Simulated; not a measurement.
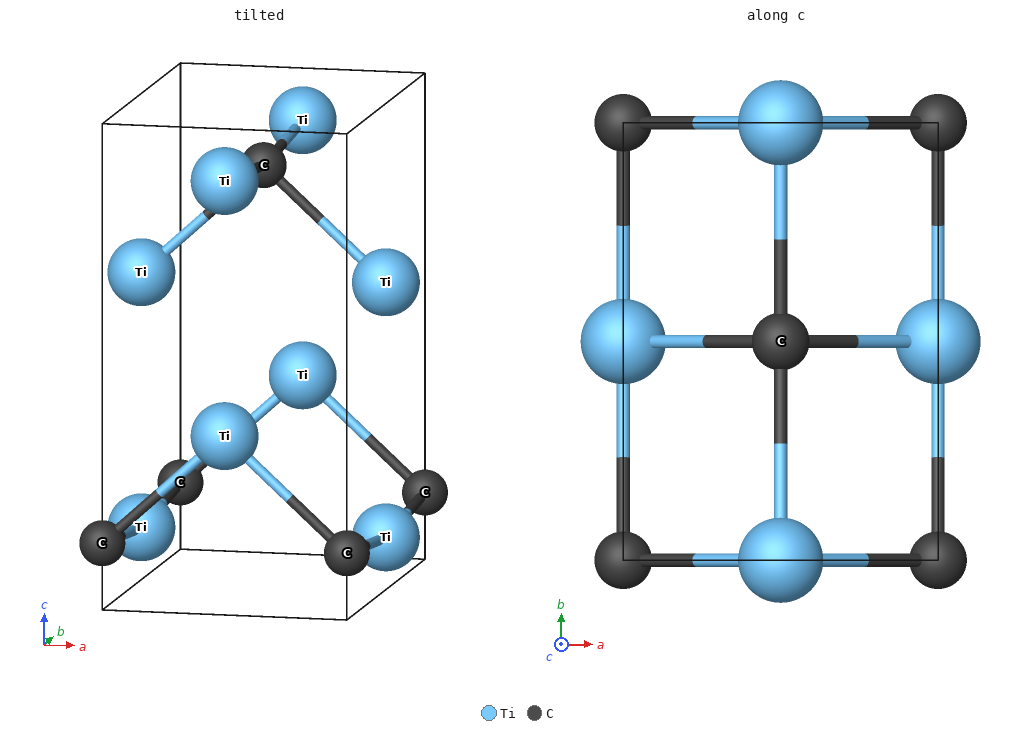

The figure gives a ball-and-stick picture of the atoms, viewed slightly off an axis and along the c axis. Lines trace the edges of the conventional unit cell. Cell: a = 3.08 Å, b = 4.27 Å, c = 6.06 Å, α = 90.00°, β = 90.00°, γ = 90.00°.

The initial geometry was a random cell made by a generator, so it need not be a real form of the compound. Earlier steps of the study may have refined or changed the cell and positions. It went into a calculation with the program.

In words:

The stoichiometry is Ti$_{2}$C. Space group: Pmmn (No. 59). Lattice: primitive orthorhombic. The cell has 6 atoms, namely 4 Ti, 2 C. Within bonding distance, the neighbour counts come to Ti 3 to 9 (mean 6.0) and C 6. Not all metal-metal contacts are counted.

Calculation details: DFT PBE, scalar-relativistic, plane waves, PAW; plane-wave cutoff 420 eV, a 12×10×6 mesh of k-points, Gaussian smearing of 0.1 eV, no spin polarisation.

What does the calculation say: metal or gapped?

A metal: bands cross the Fermi level.

What charge does Bader's analysis assign to each element?

Ti +0.76 to +1.32 e; C -2.08 e.

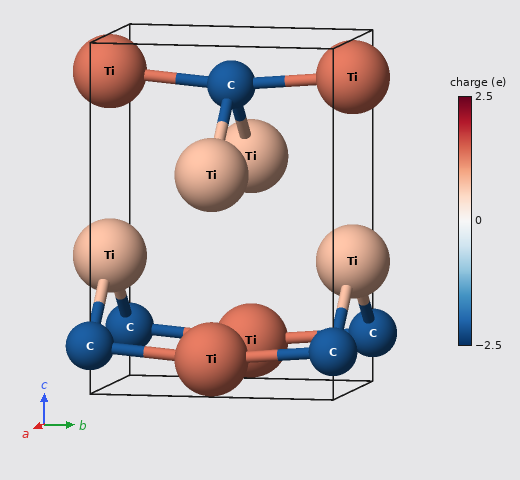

The atoms coloured by those charges. The run's cell of 6 atoms is drawn.

Can this geometry be taken as optimised?

Yes. All forces vanish to within 0.01 eV/Å. The pressure is 0.0 GPa, close to zero.

Cost: the PBE single point behind this (6 atoms in its input) took 2.4 min of wall time on one thread of Arm Neoverse V1, with a peak memory of 0.82 GiB. Launch command: `dft run input.yaml --threads 1 --pin off --max-ram 2048MiB --backend cpu --events-out ev --progress --plain --runs-dir out`. The host was shared, and the program was a development build.
